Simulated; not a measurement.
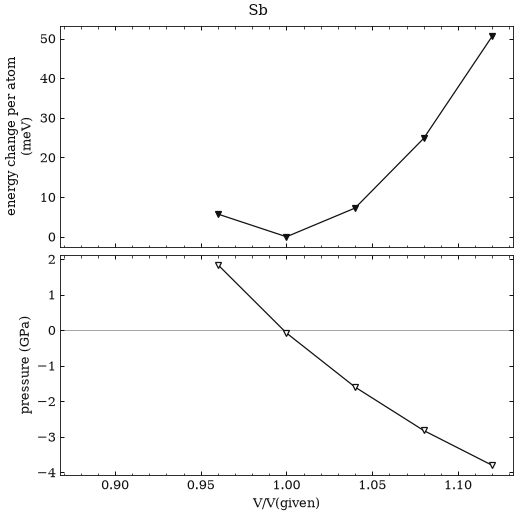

The plot gives the computed energy change per atom and pressure against V/V(given) for Sb, space group P6/mmm (No. 191).

Starting cell:
```yaml
crystal:
  lattice:
    - [5.63369, 0.00000, 0.00000]
    - [-2.81685, 4.87892, 0.00000]
    - [0.00000, 0.00000, 3.32926]
  atoms:
    - { symbol: Sb, position: [0.00000, 0.00000, 0.00000] }
    - { symbol: Sb, position: [0.33333, 0.66667, 0.50000] }
    - { symbol: Sb, position: [0.66667, 0.33333, 0.50000] }
```

Computed with an electronic-structure code: plane-wave DFT, scalar-relativistic PAW made under PBE with cores redone for the functional, no dispersion; the given relaxed cell is scaled uniformly, energy at zero smearing counts from the unscaled cell, pressure at the given Fermi-Dirac smearing is positive in compression. Level: BLYP, no spin polarisation.

- wave cutoff: 420 eV
- smearing width: 0.1 eV
- k mesh: 7×7×11

V(given) is 30.50 Å³/atom.

The points at V/V(given) 0.88 and 0.92 are left out of the plot. What values does the calculation give there?

```
V/V(given)  energy change per atom (meV)  pressure (GPa)
      0.88                         70.29            7.25
      0.92                         27.74            4.24
```

Timing: 7 timed runs behind this (BLYP equation of state; inputs of 3 atoms) took 2.9 to 4.8 s of wall time each (median 4.4 s), on 2 threads of Arm Neoverse V1. The hosts were shared, and the program was a development build.
